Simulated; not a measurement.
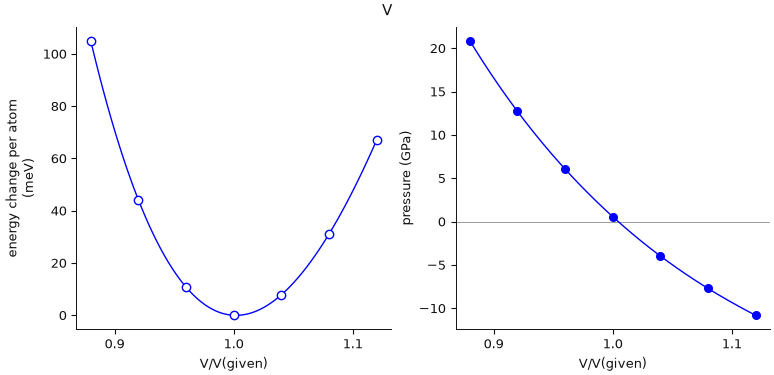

Caption: Energy change per atom and pressure against V/V(given) for V, space group Pm-3m (No. 221).

V(given) is 15.19 Å³/atom.

A third-order Birch–Murnaghan fit gives V0 = 15.22 Å³/atom, B0 = 122 GPa and B′ = 3.8. The energy change per atom is 105 meV at V/V(given) 0.88 and 67 meV at 1.12; the lowest computed point is at V/V(given) 1.00 (0 meV). The pressure falls from 20.86 GPa at V/V(given) 0.88 to −10.81 GPa at 1.12, and changes sign near 1.01.

Method: plane-wave DFT, scalar-relativistic PAW made under PBE with cores redone for the functional, no dispersion; the given relaxed cell is scaled uniformly, energy at zero smearing counts from the unscaled cell, pressure at the given Fermi-Dirac smearing is positive in compression. Level: BLYP, no spin polarisation.

wave cutoff 420 eV; smearing width 0.1 eV; k mesh 14×14×14.

Starting cell:
```yaml
crystal:
  lattice:
    - [2.47645, 0.00000, 0.00000]
    - [0.00000, 2.47645, 0.00000]
    - [0.00000, 0.00000, 2.47645]
  atoms:
    - { symbol: V, position: [0.00000, 0.00000, 0.00000] }
```

Timing: 7 timed runs behind this (BLYP equation of state) took 0.6 to 1.7 s of wall time each (median 0.76 s), on 2 threads of Arm Neoverse V2. The hosts were shared, so the times are rough. The program was a development build.
